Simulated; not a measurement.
Geometry relaxation, with input and output: CoSi (part 2 of 2)

Continued. System: CoSi (2 atoms in the cell). Method: DFT, PBE, paw_fr, spin-orbit coupling; cutoff 420 eV, 14×14×14 k-mesh, Fermi–Dirac smearing of 0.08 eV. The structure was built on a prototype by a generator; it need not be a known phase. The run did not end well.

Geometry of the input (Å; fractional positions):
```
0.0000  2.6470  2.6470
2.6470  0.0000  2.6470
2.6470  2.6470  0.0000
Co 0.0000  0.0000  0.0000
Si 0.2500  0.2500  0.2500
```

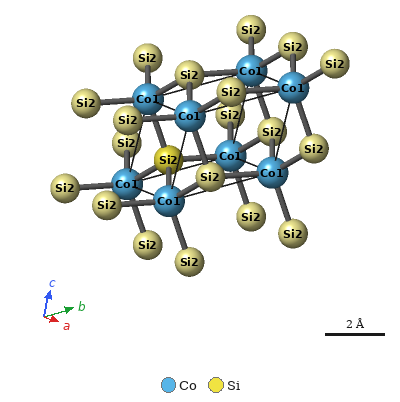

*The geometry at step 1 of the log (ball-and-stick view of the cell of the calculation, seen slightly off an axis; neighbours outside the cell are drawn fainter; atoms are numbered from 1 in the order of the input).*

## Log, continued
```
SCF iter   1: F=—  HF=-5761.446755 eV  |F-HF|=—  |Δ(HF+E_count)|=         —  Δρ=8.80e-3  dr2=5.90e-3  dr2_m=6.16e-3  ethr=3.04e-5  |M|=1.58e-2 ∫|m|=1.85e-2 μB  |m|>n=0.0e0 m-floor=0.0e0 τ_xc=5.2e-8 mc-row=0.0e0  β_m=0.30  ⟨swp⟩=1.4  Hψ=61567  notcnv=0
preconditioner: auto → Kerker (q_TF=auto, 2.509 Å⁻¹)  [metal: Δε(μ)=0.041 eV  Ē_g=7.306 eV  σ=0.080 eV  W_gap=0.13  n_scr=14 (ndim 8)  ℏωp=22.7 eV  f_vac=0.000  D(μ)=1.13/eV (n_scr^D=14)]
spin=Noncollinear: Kerker preconditioning applied to the charge; magnetization (m_x, m_y, m_z) channels mix plain (no charge-response kernel on spin).
SCF iter   2: F=—  HF=-5761.447737 eV  |F-HF|=—  |Δ(HF+E_count)|=   9.81e-4  Δρ=6.34e-3  dr2=2.64e-3  dr2_m=3.20e-3  ethr=2.81e-5  |M|=1.28e-2 ∫|m|=1.57e-2 μB  |m|>n=0.0e0 m-floor=0.0e0 τ_xc=2.9e-7 mc-row=0.0e0  β_m=0.57  ⟨swp⟩=1.0  Hψ=12090  notcnv=0
SCF iter   3: F=—  HF=-5761.450183 eV  |F-HF|=—  |Δ(HF+E_count)|=   2.45e-3  Δρ=8.73e-3  dr2=2.06e-2  dr2_m=3.25e-4  ethr=1.26e-5  |M|=6.27e-3 ∫|m|=9.62e-3 μB  |m|>n=0.0e0 m-floor=0.0e0 τ_xc=2.4e-7 mc-row=0.0e0  β_m=0.30  ⟨swp⟩=2.0  Hψ=22791  notcnv=0  recentre
SCF iter   4: F=—  HF=-5761.448459 eV  |F-HF|=—  |Δ(HF+E_count)|=   1.72e-3  Δρ=1.75e-3  dr2=6.22e-4  dr2_m=2.45e-4  ethr=1.26e-5  |M|=5.78e-3 ∫|m|=9.06e-3 μB  |m|>n=0.0e0 m-floor=0.0e0 τ_xc=1.9e-7 mc-row=0.0e0  β_m=0.71  ⟨swp⟩=2.2  Hψ=19016  notcnv=0
SCF iter   5: F=—  HF=-5761.448469 eV  |F-HF|=—  |Δ(HF+E_count)|=   9.82e-6  Δρ=1.34e-3  dr2=4.08e-4  dr2_m=3.09e-6  ethr=2.96e-6  |M|=9.41e-4 ∫|m|=3.12e-3 μB  |m|>n=0.0e0 m-floor=0.0e0 τ_xc=6.2e-9 mc-row=0.0e0  β_m=0.86  ⟨swp⟩=2.3  Hψ=18660  notcnv=0
SCF iter   6: F=—  HF=-5761.448444 eV  |F-HF|=—  |Δ(HF+E_count)|=   2.45e-5  Δρ=3.93e-4  dr2=3.83e-5  dr2_m=7.76e-7  ethr=1.94e-6  |M|=3.58e-4 ∫|m|=1.43e-3 μB  |m|>n=0.0e0 m-floor=0.0e0 τ_xc=1.9e-9 mc-row=0.0e0  β_m=0.80  ⟨swp⟩=1.0  Hψ=12090  notcnv=0
SCF iter   7: F=—  HF=-5761.448443 eV  |F-HF|=—  |Δ(HF+E_count)|=   1.58e-6  Δρ=2.60e-4  dr2=1.57e-5  dr2_m=2.89e-7  ethr=1.82e-7  |M|=2.49e-4 ∫|m|=9.42e-4 μB  |m|>n=0.0e0 m-floor=0.0e0 τ_xc=7.0e-10 mc-row=0.0e0  β_m=0.90  ⟨swp⟩=2.1  Hψ=15842  notcnv=0
iter 8 did not close the SCF: its close was put off for a magnetic moment that had not settled (scf_convergence_deferred on its scf_iter line)
SCF iter   8: F=-5761.448442 eV  HF=-5761.448442 eV  |F-HF|=4.90e-8  |Δ(HF+E_count)|=   7.21e-7  Δρ=3.04e-5  dr2=8.62e-8  dr2_m=7.34e-8  ethr=9.52e-10  |M|=1.38e-4 ∫|m|=4.60e-4 μB  |m|>n=0.0e0 m-floor=0.0e0 τ_xc=5.0e-11 mc-row=0.0e0  β_m=0.95  ⟨swp⟩=4.0  Hψ=45216  notcnv=0
iter 9 did not close the SCF: its close was put off for a magnetic moment that had not settled (scf_convergence_deferred on its scf_iter line)
SCF iter   9: F=-5761.448442 eV  HF=-5761.448442 eV  |F-HF|=2.52e-8  |Δ(HF+E_count)|=   2.33e-8  Δρ=1.44e-5  dr2=3.43e-8  dr2_m=1.65e-8  ethr=4.11e-10  |M|=5.63e-5 ∫|m|=1.93e-4 μB  |m|>n=0.0e0 m-floor=0.0e0 τ_xc=7.5e-12 mc-row=0.0e0  β_m=0.98  ⟨swp⟩=2.0  Hψ=38849  notcnv=0
iter 10 did not close the SCF: its close was put off for a magnetic moment that had not settled (scf_convergence_deferred on its scf_iter line)
SCF iter  10: F=-5761.448442 eV  HF=-5761.448442 eV  |F-HF|=2.12e-9  |Δ(HF+E_count)|=   4.23e-9  Δρ=3.89e-6  dr2=3.03e-9  dr2_m=4.54e-10  ethr=1.63e-10  |M|=9.43e-6 ∫|m|=3.23e-5 μB  |m|>n=0.0e0 m-floor=0.0e0 τ_xc=1.8e-13 mc-row=0.0e0  β_m=0.93  ⟨swp⟩=2.0  Hψ=36020  notcnv=0
SCF iter  11: F=-5761.448442 eV  HF=-5761.448442 eV  |F-HF|=4.00e-11  |Δ(HF+E_count)|=  1.36e-11  Δρ=7.28e-7  dr2=8.13e-11  dr2_m=2.64e-11  ethr=1.44e-11  |M|=2.43e-6 ∫|m|=8.38e-6 μB  |m|>n=0.0e0 m-floor=0.0e0 τ_xc=2.8e-14 mc-row=0.0e0  ⟨swp⟩=1.5  Hψ=27916  notcnv=0
the starting moments were not kept: the SCF closed with an absolute magnetisation of 8.3e-6 μB, where they sum to 1.7 μB in size (1 site). That is at most 0.1 of that sum. Measured as dr2_m measures the in/out step, that magnetisation stands 8.2e-11 eV from none, at or under the dr2_threshold of 2.0e-7 eV: it is no larger than a step whose dr2_m would equal this threshold.
SCF 2 converged in 11 iterations: F = -5761.448442 eV  dr2 = 8.13e-11
relax step   2: F+E_penalty+E_count = -5761.44844195 eV  Δ(F+E_penalty+E_count) = -1.138e-1 eV  max|allowed force component| = 6.939e-18 eV/Å  Δτ_max = 0.0000 Å  P = -5.091 GPa  Ω = 34.733 Å³  energy of the carried Pulay correction = +7.938e-4 eV  (11 SCF iters, dr2 threshold 2.00e-7 eV, accepted)
Crystal: 2 atoms, lattice volume = 32.560 Å³
Basis set: ecut = 420 eV, 609 PW (Γ), exchange–correlation on 54×54×54 points (8 copies of the dense FFT grid, shifted against one another)
Projection manifold: j_resolved (fully-relativistic pseudo-atomic orbitals)
iter 1 solved again at ethr=3.58e-5 eV; its pass at ethr=3.10e-3 eV (dr2=7.52e-3 eV) is discarded
SCF iter   1: F=—  HF=-5761.475708 eV  |F-HF|=—  |Δ(HF+E_count)|=         —  Δρ=9.14e-3  dr2=6.93e-3  dr2_m=6.23e-3  ethr=3.58e-5  |M|=1.39e-2 ∫|m|=1.62e-2 μB  |m|>n=0.0e0 m-floor=0.0e0 τ_xc=2.0e-9 mc-row=0.0e0  β_m=0.30  ⟨swp⟩=1.3  Hψ=61245  notcnv=0
preconditioner: auto → Kerker (q_TF=auto, 2.536 Å⁻¹)  [metal: Δε(μ)=0.029 eV  Ē_g=7.658 eV  σ=0.080 eV  W_gap=0.09  n_scr=14 (ndim 8)  ℏωp=23.5 eV  f_vac=0.000  D(μ)=1.02/eV (n_scr^D=8)]
spin=Noncollinear: Kerker preconditioning applied to the charge; magnetization (m_x, m_y, m_z) channels mix plain (no charge-response kernel on spin).
SCF iter   2: F=—  HF=-5761.476649 eV  |F-HF|=—  |Δ(HF+E_count)|=   9.40e-4  Δρ=6.58e-3  dr2=2.59e-3  dr2_m=3.23e-3  ethr=3.30e-5  |M|=1.11e-2 ∫|m|=1.35e-2 μB  |m|>n=0.0e0 m-floor=0.0e0 τ_xc=2.5e-7 mc-row=0.0e0  β_m=0.51  ⟨swp⟩=1.0  Hψ=12090  notcnv=0
```

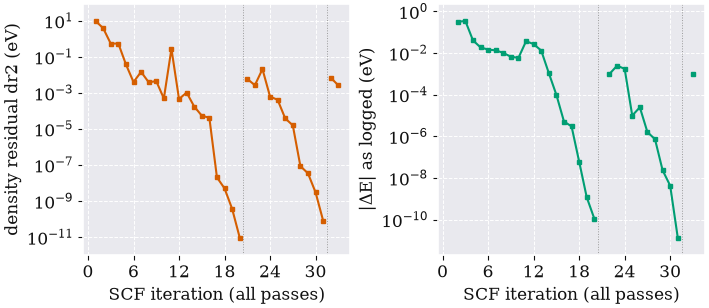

*Convergence of the self-consistent field: density residual dr2 and size of the energy change against the SCF iteration. Dotted lines part the SCF passes that the log prints in full.*

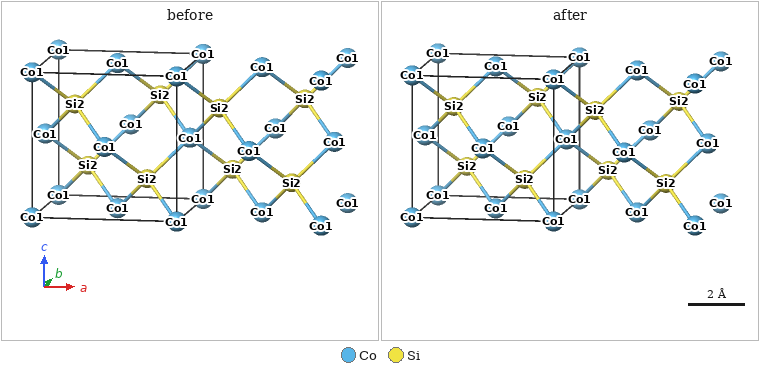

*Before (left) and after (right) the relaxation, at one scale (ball-and-stick view of the cell 4 times as large as that of the calculation, set on its symmetry axes, repeated 2 × 1 × 1, seen slightly off an axis).*

The run was cut off at its time limit before the relaxation converged, so the last structure is only a point on the way. The energy falls by 56.9 meV per atom in 1 geometry step. All forces vanish by symmetry, so only the cell relaxes. The pressure goes from −9.94 to −5.09 GPa. No atom moves by more than 0.005 Å relative to the cell. The drawn cell changes as follows: a = b = c 5.294 → 5.179 Å (−2.2 %); the volume changes by −6.4 %. Distances before and after: Co1–Si2 2.292 → 2.243 Å. The space group stays F-43m (No. 216). (Atoms are counted from 1 in the order of the input.)

```
Step cancelled. What follows is not a result of the run: it is the report of the last solve that finished, which converged after 11 SCF iterations.
Magnetization: |M| = 0.0000 μB,  M = (-0.0000, +0.0000, +0.0000) μB
Absolute magnetization: 0.0000 μB (∫|m|, with the PAW one-centre terms)
  site 0: m = (-0.0000, -0.0000, +0.0000) μB, |m| = 0.0000 μB  (R = 0.93 Å)
  site 1: m = (-0.0000, +0.0000, -0.0000) μB, |m| = 0.0000 μB  (R = 0.93 Å)
Free energy (F): -5761.448442 eV
Harris-Foulkes:  -5761.448442 eV  (|F-HF|=4.00e-11)
Internal energy: -5761.423495 eV  (E = F + TS)
E sigma→0 (E₀):  -5761.435968 eV
Entropy (-TS):   -0.024947 eV (-12.474 meV/atom)
Fermi energy:    8.362533 eV
--- Per-component energies (eV) ---
  E_band       = -391.444674
  E_kinetic    = 497.238553
  E_local      = -4180.143806  (includes V_loc(G=0)·N_el)
  E_nonlocal   = 483.334565
  E_hartree    = 1778.958071
  E_xc         = -213.234526
  E_vxc        = -250.527303  (∫ρ·V_xc dr)
  E_paw        = -2032.030717  (= ΣΔE_a)
  E_vpaw       = -499.262403  (= ΣTr[D̂ρ^β])
  E_aug_tail   = 0.000039  (compensation charges beyond the density's cutoff)
  E_ewald      = -2095.545673
  E_smearing   = -0.024947  (= −TS)
  E_closure    = 0.000000  (closes the sum)
  Σ components = -5761.448442   (vs F -5761.448442, Δ=0.00e0)
--- Forces (eV/Å), atoms counted from 1 ---
  atom   1  Co     0.00000000     0.00000000    -0.00000000
  atom   2  Si     0.00000000     0.00000000    -0.00000000
  max |Σ_I F_I| component: 4.86e-17 eV/Å
--- Stress (GPa, compression-positive) ---
       -5.146477       0.000000       0.000000
        0.000000      -5.146477      -0.000000
        0.000000      -0.000000      -5.146511
  P = ⅓ Tr σ = -5.1465 GPa (-51.465 kbar)
--- Band table (eV; the first three rows and the last of 403) ---
  k-point 0: bands = ["-85.8875", "-85.8875", "-50.4548", "-50.4548", "-48.6154", "-48.6154", "-48.6154", "-48.6154", "-1.2761", "-1.2761", "6.1561", "6.1561", "6.1561", "6.1561", "6.2223", "6.2223", "7.4262", "7.4262", "7.4262", "7.4262", "14.4063", "14.4063", "14.4216", "14.4216", "14.4216", "14.4216", "15.8098", "15.8098", "15.9337", "15.9337"]
  k-point 1: bands = ["-85.8875", "-85.8875", "-50.4548", "-50.4548", "-48.6155", "-48.6155", "-48.6154", "-48.6154", "-1.2009", "-1.2009", "6.1256", "6.1256", "6.1674", "6.1764", "6.2284", "6.2284", "7.4144", "7.4175", "7.4175", "7.4282", "13.5219", "13.5219", "14.1683", "14.1683", "14.1793", "14.1910", "16.1061", "16.1061", "16.2060", "16.2115"]
  k-point 2: bands = ["-85.8875", "-85.8875", "-50.4550", "-50.4550", "-48.6159", "-48.6159", "-48.6155", "-48.6155", "-0.9783", "-0.9783", "6.0049", "6.0049", "6.2050", "6.2224", "6.2711", "6.2711", "7.3982", "7.3982", "7.4000", "7.4264", "12.0807", "12.0807", "13.7071", "13.7071", "13.7212", "13.7393", "16.2187", "16.2187", "16.6473", "16.6473"]
  k-point 402: bands = ["-85.8875", "-85.8875", "-50.4565", "-50.4563", "-48.6179", "-48.6176", "-48.6171", "-48.6170", "2.0300", "2.0436", "5.2179", "5.2331", "5.9678", "5.9900", "6.8415", "6.8985", "7.3647", "7.4281", "7.4490", "7.4754", "7.8608", "7.8734", "8.5538", "8.6006", "9.5155", "9.5802", "16.6812", "16.6990", "17.3463", "17.3593"]
End of that report.
Error: SIGTERM received: cancelled by the caller after 2 completed SCF iterations
```

## Trajectory as extended XYZ (Å, eV, eV/Å), 2 frames, from step=1 to step=2
```
2
Lattice="0.0000 2.6470 2.6470 2.6470 0.0000 2.6470 2.6470 2.6470 0.0000" Properties=species:S:1:pos:R:3:forces:R:3 step=1 energy=-5761.33461 pressure_GPa=-9.94
Co    0.0000    0.0000    0.0000    0.0000   0.0000   0.0000
Si    1.3235    1.3235    1.3235    0.0000   0.0000   0.0000
2
Lattice="0.0000 2.5896 2.5896 2.5896 0.0000 2.5896 2.5896 2.5896 0.0000" Properties=species:S:1:pos:R:3:forces:R:3 step=2 energy=-5761.44844 pressure_GPa=-5.09
Co    0.0000    0.0000    0.0000    0.0000   0.0000   0.0000
Si    1.2948    1.2948    1.2948    0.0000   0.0000   0.0000
```

## What the run reported

```json
{"quantity": "outcome", "value": "stopped at the time limit"}
{"quantity": "space group (tolerance 0.01 Å)", "value": "F-43m (216)"}
{"quantity": "final cell", "value": "a = 3.662 Å, b = 3.662 Å, c = 3.662 Å, α = 60.00°, β = 60.00°, γ = 60.00°"}
{"quantity": "wall time", "value": "5.3 min"}
{"quantity": "peak memory", "value": "1.1 GiB"}
```

## Diagnosis

Settings noted for this run: hamiltonian.pseudopotentials = {"kind": "paw_fr"}, magnetization = {"noncollinear": true, "spin_orbit": true}. The run was cut off by its time limit, so the output is incomplete. The program warns: starting moments were lost or changed; cancelled by the caller after 2 completed SCF iterations.

Hardware used: one thread of Arm Neoverse V2. The host was shared with other jobs. The program was a development build.
